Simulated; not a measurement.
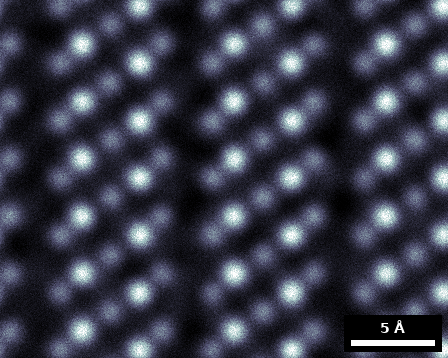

Z-contrast image of Te$_{3}$Pt$_{2}$ (P-3m1, No. 164). Simulation: incoherent imaging, intensity Z^1.7 per atom, probe width 1.25 Å, thin sample. The probe carries 25 % of its weight in a tail 2.5 times as wide. Shot noise and the speckle of an amorphous layer were added. Structure: the geometry relaxed with the program, DFT PBE, scalar-relativistic, plane waves, PAW; the starting structure was generated, so it need not be a known form of this composition.

```
Te Pt
1.0
     3.99749    0.00000    0.00000
    -1.99874    3.46192    0.00000
     0.00000    0.00000    9.16733
Te Pt
3 2
Direct
  0.00000 0.00000 0.00000
  0.33333 0.66667 0.66736
  0.66667 0.33333 0.33264
  0.33333 0.66667 0.18945
  0.66667 0.33333 0.81055
```

### Along which zone axis is the crystal seen: [201], [131], [101] or [100]? (Directions equivalent by symmetry count as one.)

[100]. The projected cells are 3.01 × 3.78 Å, 114° for [201]; 2.80 × 3.28 Å, 99° for [131]; 3.66 × 3.92 Å, 118° for [101]; 3.46 × 9.17 Å, 90° for [100], and the image repeats as the [100] one does.

The PBE cell relaxation behind this (5 atoms in its input) took 4 min of wall time on one thread (processor not recorded). The program was a development build.
